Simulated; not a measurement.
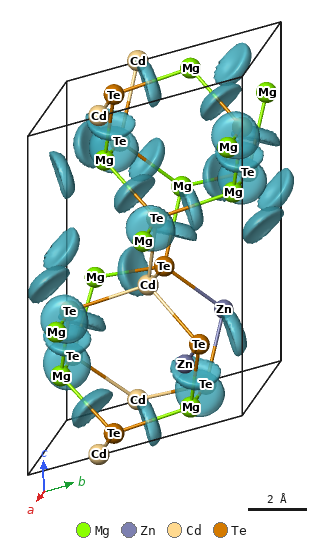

Figure 1: Mg$_{7}$ZnCd$_{2}$Te$_{10}$. Isosurface of the ELF at 0.75 (cyan), seen slightly off an axis. Core shells and regions of very low density are left out. Sticks mark near contacts.

Space group P1; a generated structure, not necessarily the stable one.

All numbers below come from DFT PBE, scalar-relativistic, plane waves, PAW.

In a PAW calculation such maps are meaningful between the atoms, not at the nuclei.

The calculation's input:

```
crystal:
  lattice:
    - [-0.000683, -8.8e-05, 7.506029]
    - [-0.05674, 7.930694, -9.4e-05]
    - [-11.491246, -3.883449, 0.001101]
  atoms:
    - { symbol: Mg, position: [0.0012587589, 0.5370913938, 0.4047711358] }
    - { symbol: Mg, position: [0.0012946203, 0.1322522494, 0.6017525507] }
    - { symbol: Mg, position: [0.0021531175, 0.9325040366, 0.1968119776] }
    - { symbol: Mg, position: [0.5020027339, 0.2662576904, 0.199009647] }
    - { symbol: Mg, position: [0.5026141659, 0.8664915369, 0.3984615961] }
    - { symbol: Mg, position: [0.5002811103, 0.0630465117, 0.7992495474] }
    - { symbol: Mg, position: [0.5005558672, 0.6684814195, 0.9976082189] }
    - { symbol: Zn, position: [0.0011505444, 0.7329615694, 0.8006906103] }
    - { symbol: Cd, position: [0.0016609466, 0.3313697787, 0.997412182] }
    - { symbol: Cd, position: [0.5027918906, 0.4697393167, 0.6027203003] }
    - { symbol: Te, position: [0.3599391578, 0.73534737, 0.8012800047] }
    - { symbol: Te, position: [0.3765509627, 0.5322407866, 0.3967601959] }
    - { symbol: Te, position: [0.3765473577, 0.1272236222, 0.5984315456] }
    - { symbol: Te, position: [0.383973075, 0.3327039965, 0.9975051058] }
    - { symbol: Te, position: [0.3776257721, 0.9319048415, 0.1977744388] }
    - { symbol: Te, position: [0.885251954, 0.4758379561, 0.6104583699] }
    - { symbol: Te, position: [0.8769797602, 0.2706618635, 0.2048774915] }
    - { symbol: Te, position: [0.8779780505, 0.8697630809, 0.3996585145] }
    - { symbol: Te, position: [0.8771899151, 0.0509229175, 0.7984507297] }
    - { symbol: Te, position: [0.8778399148, 0.6728816588, 0.9927302147] }
basis:
  ecutwfc: 420
kpoints:
  mp_grid: { grid: [3, 3, 2] }
hamiltonian:
  xc: pbe
scf:
  occupations: { method: gaussian, width: 0.02 }
  n_extra_bands: 10
output:
  forces: true
  stress: true
  eigenvalues: true
  populations: true
  dos:
    method: { smearing: { sigma: 0.1, scheme: gaussian } }
    projected: true
    de: 0.02
  write_density: true
  write_potential: true
  elf: true
  volumetric_format: npy
```

Run with:

```sh
dft run input.yaml --threads 4 --pin off --max-ram 9216MiB --backend cpu --events-out ev --progress --plain --runs-dir out
```

Below, planes, directions and counts refer to the conventional cell (a = 7.51 Å, b = 7.93 Å, c = 12.13 Å, α = 71.74°, β = 89.99°, γ = 90.00°).

**Identify the bonds, lone pairs and shells in this picture.**

The ELF exceeds this value in 28 lobes of the valence shell of Te pointing towards Mg (polar bonds), counted in one cell of 20 atoms. Any copies at cell faces, edges or corners count once. Profiles from the grid: Zn–Te (2.68 Å): the ELF peaks at about 0.70 in the valence shell of Te, 1.2 Å from its nucleus, and is about 0.65 at the midpoint. Mg–Te (2.80 Å): the ELF peaks at about 0.85 in the valence shell of Te, 1.4 Å from its nucleus, and is about 0.85 at the midpoint.

**Does the calculation give a band gap?**

It is gapped, with a Kohn–Sham gap of 1.8 eV on the k-point mesh (the band edges may lie off the mesh, which would make the gap smaller).

Time and hardware: the PBE single point behind this (20 atoms in its input) took 63 s of wall time on 4 threads of Arm Neoverse V1, with a peak memory of 2.7 GiB. The host was shared, so the time is rough. The program was a development build.
